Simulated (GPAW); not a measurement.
# Work function of C(111), 5 bilayers, H below, H above at several levels, part 2 of 3

Wanted: work functions and dipole of C(111), 5 bilayers, H below, H above, with the cost of each level. Where a layer proves gapped, the work function hangs on where the smearing puts the Fermi level, and the band edges take its place.

GPAW 26.7.0; GPAW, PAW setups; slab in vacuum, relaxation (the session's first sound run).

So far, upper work function (eV): step 2 (relaxing the atoms, PBE, GPAW) 2.24; step 3 (plane waves, PBE) 2.24; step 4 (self-consistent run: xc = "revPBE") 2.16.

## 5. OptPBE vdW: xc = "optPBE-vdW"

The same geometry under optPBE-vdW, to see how far the functional moves the levels against the vacuum (the van der Waals functionals take revPBE setups).

run.py

```python
import json
import numpy as np
from ase import Atoms
from gpaw import GPAW, PW

slab = Atoms(
    ['H', 'C', 'C', 'C', 'C', 'C', 'C', 'C', 'C', 'C', 'C', 'H'],
    positions=[
        [0.00000, 0.00000, 9.00376],
        [0.00000, -0.00000, 10.11439],
        [0.00000, 1.45745, 10.60272],
        [0.00000, 1.45745, 12.15782],
        [1.26219, 0.72872, 12.67308],
        [1.26219, 0.72872, 14.22197],
        [-0.00000, -0.00000, 14.73791],
        [0.00000, 0.00000, 16.28680],
        [0.00000, 1.45745, 16.80205],
        [0.00000, 1.45745, 18.35714],
        [1.26219, 0.72872, 18.84548],
        [1.26219, 0.72872, 19.95610]],
    cell=[[2.52437, 0.0, 0.0], [-1.26219, 2.18617, 0.0], [0.0, 0.0, 28.95985]],
    pbc=[True, True, False])

slab.calc = GPAW(mode=PW(500), xc='optPBE-vdW', kpts={'size': (14, 14, 1), 'gamma': True},
                 occupations={'name': 'fermi-dirac', 'width': 0.1}, nbands='160%',
                 convergence={'density': 1e-05}, maxiter=200,
                 poissonsolver={'dipolelayer': 'xy'},
                 symmetry={'tolerance': 1e-3}, txt='slab.txt')
result = {}
energy = slab.get_potential_energy()
fermi = slab.calc.get_fermi_level()
v = slab.calc.get_electrostatic_potential().mean((0, 1)) - fermi
n = slab.calc.get_pseudo_density().mean((0, 1))
L = slab.cell[2, 2]
z = np.arange(len(v)) * L / len(v)
low, high = slab.positions[:, 2].min(), slab.positions[:, 2].max()
below, above = np.interp([low - 6.8, high + 6.8], z, v)
slopes = [np.interp(x, z, np.gradient(v, z)) for x in (low - 6.8, high + 6.8)]
eps = np.array([[slab.calc.get_eigenvalues(k, s) for k in range(len(slab.calc.get_ibz_k_points()))]
                for s in range(slab.calc.get_number_of_spins())]) - fermi
top, bottom = eps[eps < 0].max(), eps[eps > 0].min()
dipole = slab.get_dipole_moment()[2]
print(f'energy {energy:.4f} eV, Fermi level {fermi:.4f} eV, dipole {dipole:.5f} e A')
print(f'potential 6.8 A off the faces, from the Fermi level: lower {below:.4f} eV, upper {above:.4f} eV')
print(f'slope of the potential there: lower {slopes[0]:.5f}, upper {slopes[1]:.5f} eV/A')
print(f'nearest levels on the mesh: {top:.4f} and {bottom:.4f} eV')
print('magnetic moment', round(slab.get_magnetic_moment(), 3))
result.update(energy=energy, fermi=fermi, dipole=dipole, below=below, above=above, slopes=slopes, edges=[top, bottom],
              z=z.tolist(), v=v.tolist(), n=n.tolist(), positions=slab.positions.tolist(),
              forces=slab.get_forces(apply_constraint=False).tolist(), moments=slab.get_magnetic_moments().tolist())
json.dump(result, open('result.json', 'w'))
```

Run with:

```bash
> OMP_NUM_THREADS=1 OPENBLAS_NUM_THREADS=1 python run.py
```

Output:

```text
energy -114.2736 eV, Fermi level 3.0207 eV, dipole 0.00001 e A
potential 6.8 A off the faces, from the Fermi level: lower 2.7189 eV, upper 2.7205 eV
slope of the potential there: lower 0.00001, upper -0.00001 eV/A
nearest levels on the mesh: -1.2136 and 1.2406 eV
magnetic moment 0.0
```

Elapsed: 2.6 min, on 1 thread of Arm Neoverse N1, shared host; peak memory 0.41 GiB.

This step gave:

```
dipole along the normal                    : 1.36e-5 e·Å
levels nearest the Fermi level on the mesh : -1.214, 1.241 eV from the Fermi level
upper work function                        : 2.720 eV
lower work function                        : 2.719 eV
upper ionisation energy                    : 3.934 eV
```

The electrostatic potential energy of an electron (without an applied field's), less the Fermi level, planar mean oscillates, so the rows of the table below give means over windows of 2.03 Å about each position, cut where the curve ends. Its maxima inside the range that stand out by 2 % of the span (Å: eV): 9.3: -1.12, 11.4: -2.33, 13.4: -2.39, 15.5: -2.39, 17.6: -2.33, 19.7: -1.12. Its minima: 9.0: -1.88, 10.4: -23.1, 12.3: -22.5, 14.7: -22.4, 16.7: -22.5, 18.5: -23.1, 20.0: -1.88.

Electrostatic potential energy of an electron (without an applied field's), less the Fermi level, planar mean against z; means over each step:

```
z (Å)  electrostatic potential energy of an electron (without an applied field's), less the Fermi level, planar mean (eV)
 1.01                                                                                                                2.72
 3.04                                                                                                                2.72
 5.08                                                                                                                2.72
 7.11                                                                                                                2.64
 9.14                                                                                                               -3.88
11.17                                                                                                               -12.8
13.20                                                                                                               -12.7
15.23                                                                                                               -12.7
17.26                                                                                                               -12.7
19.29                                                                                                               -10.3
21.32                                                                                                                2.35
23.35                                                                                                                2.72
25.38                                                                                                                2.72
27.41                                                                                                                2.72
```

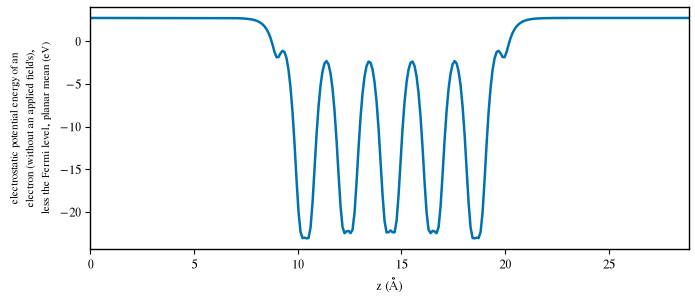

Electrostatic potential energy of an electron (without an applied field's), less the Fermi level, planar mean against z.

The highest filled level lies 1.21 eV under the Fermi level, so the ionisation energy from the upper face is 2.720 + 1.21 = 3.934 eV, against 3.583 eV in the base run.

## 6. Self-consistent run: xc = "vdW-DF2"

The same geometry under vdW-DF2, to see how far the functional moves the levels against the vacuum (the van der Waals functionals take revPBE setups).

Edit run.py of step 5 so:

```diff
@@ -23,3 +23,3 @@
 
-slab.calc = GPAW(mode=PW(500), xc='optPBE-vdW', kpts={'size': (14, 14, 1), 'gamma': True},
+slab.calc = GPAW(mode=PW(500), xc='vdW-DF2', kpts={'size': (14, 14, 1), 'gamma': True},
                  occupations={'name': 'fermi-dirac', 'width': 0.1}, nbands='160%',
```

Output:

```text
energy -167.2560 eV, Fermi level 1.9807 eV, dipole -0.00003 e A
potential 6.8 A off the faces, from the Fermi level: lower 3.8614 eV, upper 3.8645 eV
slope of the potential there: lower -0.00189, upper 0.00194 eV/A
nearest levels on the mesh: -0.4654 and 0.4375 eV
magnetic moment 0.0
```

Run time: 4.5 min. Hardware: 1 thread; peak memory 0.41 GiB.

This step gave:

| Property | Result |
| --- | --- |
| dipole along the normal | -3.28e-5 e·Å |
| levels nearest the Fermi level on the mesh | -0.4654, 0.4375 eV from the Fermi level |
| upper work function | 3.865 eV |
| lower work function | 3.861 eV |
| upper ionisation energy | 4.330 eV |

The electrostatic potential energy of an electron (without an applied field's), less the Fermi level, planar mean oscillates, so the rows of the table below give means over windows of 2.03 Å about each position, cut where the curve ends. Its maxima inside the range that stand out by 2 % of the span (Å: eV): 9.3: -0.183, 11.4: -1.60, 13.4: -1.66, 15.5: -1.66, 17.6: -1.60, 19.7: -0.182. Its minima: 9.1: -0.872, 10.4: -22.0, 12.3: -21.5, 14.7: -21.4, 16.7: -21.5, 18.5: -22.0, 19.9: -0.871.

The electrostatic potential energy of an electron (without an applied field's), less the Fermi level, planar mean by z; means over each step:

```
z (Å)  electrostatic potential energy of an electron (without an applied field's), less the Fermi level, planar mean (eV)
 1.01                                                                                                                3.86
 3.04                                                                                                                3.86
 5.08                                                                                                                3.85
 7.11                                                                                                                3.76
 9.14                                                                                                               -2.88
11.17                                                                                                               -11.9
13.20                                                                                                               -11.8
15.23                                                                                                               -11.8
17.26                                                                                                               -11.8
19.29                                                                                                               -9.33
21.32                                                                                                                3.46
23.35                                                                                                                3.85
25.38                                                                                                                3.86
27.41                                                                                                                3.87
```

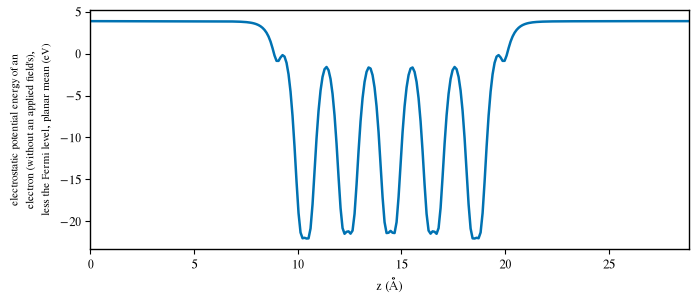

Electrostatic potential energy of an electron (without an applied field's), less the Fermi level, planar mean against z.

The highest filled level lies 0.465 eV under the Fermi level, so the ionisation energy from the upper face is 3.865 + 0.465 = 4.330 eV, against 3.583 eV in the base run. The gap on the mesh falls from 2.72 to 0.903 eV, more than a change of this kind should bring; an empty state of the vacuum under the conduction band is the likely cause.

## 7. Self-consistent run: xc = "LDA"

The same geometry under LDA, to see how far the functional moves the levels against the vacuum.

Edit run.py of step 6 so:

```diff
@@ -23,3 +23,3 @@
 
-slab.calc = GPAW(mode=PW(500), xc='vdW-DF2', kpts={'size': (14, 14, 1), 'gamma': True},
+slab.calc = GPAW(mode=PW(500), xc='LDA', kpts={'size': (14, 14, 1), 'gamma': True},
                  occupations={'name': 'fermi-dirac', 'width': 0.1}, nbands='160%',
```

Output:

```text
energy -108.6309 eV, Fermi level 3.2178 eV, dipole -0.00000 e A
potential 6.8 A off the faces, from the Fermi level: lower 2.4194 eV, upper 2.4217 eV
slope of the potential there: lower 0.00001, upper -0.00001 eV/A
nearest levels on the mesh: -1.3919 and 1.4205 eV
magnetic moment 0.0
```

It took 2.2 min on 1 thread; peak memory 0.26 GiB.

Numbers from this step:

```yaml
dipole_along_the_normal: -2.91e-6 e·Å
levels_nearest_the_fermi_level_on_the_mesh: -1.392, 1.421 eV from the Fermi level
upper_work_function: 2.422 eV
lower_work_function: 2.419 eV
upper_ionisation_energy: 3.814 eV
```

The electrostatic potential energy of an electron (without an applied field's), less the Fermi level, planar mean oscillates, so the rows of the table below give means over windows of 2.03 Å about each position, cut where the curve ends. Its maxima inside the range that stand out by 2 % of the span (Å: eV): 9.3: -1.26, 11.4: -2.26, 13.4: -2.32, 15.5: -2.32, 17.6: -2.26, 19.7: -1.26. Its minima: 9.0: -2.11, 10.4: -23.2, 12.3: -22.6, 14.4: -22.5, 16.7: -22.6, 18.5: -23.2, 20.0: -2.11.

Table of electrostatic potential energy of an electron (without an applied field's), less the Fermi level, planar mean by z; means over each step:

```
z (Å)  electrostatic potential energy of an electron (without an applied field's), less the Fermi level, planar mean (eV)
 1.01                                                                                                                2.42
 3.04                                                                                                                2.42
 5.08                                                                                                                2.42
 7.11                                                                                                                2.35
 9.14                                                                                                               -4.05
11.17                                                                                                               -12.8
13.20                                                                                                               -12.7
15.23                                                                                                               -12.7
17.26                                                                                                               -12.7
19.29                                                                                                               -10.4
21.32                                                                                                                2.07
23.35                                                                                                                2.42
25.38                                                                                                                2.42
27.41                                                                                                                2.42
```

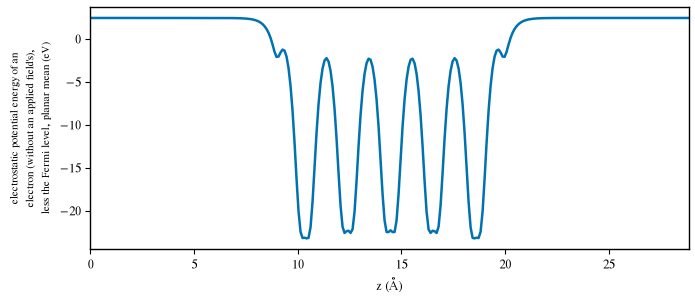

Electrostatic potential energy of an electron (without an applied field's), less the Fermi level, planar mean, plotted against z.

The highest filled level lies 1.39 eV under the Fermi level, so the ionisation energy from the upper face is 2.422 + 1.39 = 3.814 eV, against 3.583 eV in the base run.

## 8. Self-consistent run: xc = "RPBE"

The same geometry under RPBE, to see how far the functional moves the levels against the vacuum.

Edit run.py of step 7 so:

```diff
@@ -23,3 +23,3 @@
 
-slab.calc = GPAW(mode=PW(500), xc='LDA', kpts={'size': (14, 14, 1), 'gamma': True},
+slab.calc = GPAW(mode=PW(500), xc='RPBE', kpts={'size': (14, 14, 1), 'gamma': True},
                  occupations={'name': 'fermi-dirac', 'width': 0.1}, nbands='160%',
```

Output:

```text
energy -93.4029 eV, Fermi level 3.4480 eV, dipole 0.00007 e A
potential 6.8 A off the faces, from the Fermi level: lower 2.2004 eV, upper 2.2002 eV
slope of the potential there: lower 0.00002, upper -0.00002 eV/A
nearest levels on the mesh: -1.2791 and 1.3089 eV
magnetic moment 0.0
```

Wall time 2.5 min (1 thread); peak memory 0.26 GiB.

Numbers from this step:

```
dipole along the normal                    : 6.94e-5 e·Å
levels nearest the Fermi level on the mesh : -1.279, 1.309 eV from the Fermi level
upper work function                        : 2.200 eV
lower work function                        : 2.200 eV
upper ionisation energy                    : 3.479 eV
```

The electrostatic potential energy of an electron (without an applied field's), less the Fermi level, planar mean oscillates, so the rows of the table below give means over windows of 2.03 Å about each position, cut where the curve ends. Its maxima inside the range that stand out by 2 % of the span (Å: eV): 9.3: -1.43, 11.4: -2.55, 13.4: -2.61, 15.5: -2.61, 17.6: -2.55, 19.7: -1.43. Its minima: 9.0: -2.24, 10.4: -23.5, 12.3: -22.8, 14.7: -22.7, 16.7: -22.8, 18.5: -23.5, 20.0: -2.24.

The electrostatic potential energy of an electron (without an applied field's), less the Fermi level, planar mean by z; means over each step:

```
z (Å)  electrostatic potential energy of an electron (without an applied field's), less the Fermi level, planar mean (eV)
 1.01                                                                                                                2.20
 3.04                                                                                                                2.20
 5.08                                                                                                                2.20
 7.11                                                                                                                2.13
 9.14                                                                                                               -4.24
11.17                                                                                                               -13.1
13.20                                                                                                               -13.0
15.23                                                                                                               -13.0
17.26                                                                                                               -13.0
19.29                                                                                                               -10.6
21.32                                                                                                                1.86
23.35                                                                                                                2.20
25.38                                                                                                                2.20
27.41                                                                                                                2.20
```

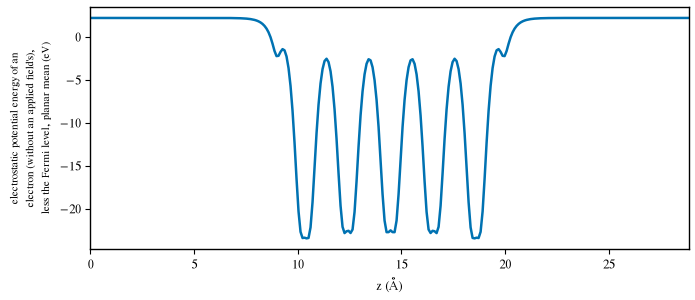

Electrostatic potential energy of an electron (without an applied field's), less the Fermi level, planar mean against z.

The highest filled level lies 1.28 eV under the Fermi level, so the ionisation energy from the upper face is 2.200 + 1.28 = 3.479 eV, against 3.583 eV in the base run.

[end of part 2 of 3]

[Logs are printed without paths, hosts, clocks, repeated set-up lines and the standing remarks that a program may print on its own settings, such as how far it seeks lower states.]

[Hosts, paths, dates, database ids (printed as entryN), source tags and the programs' standing remarks are cut or masked in the printed files.]
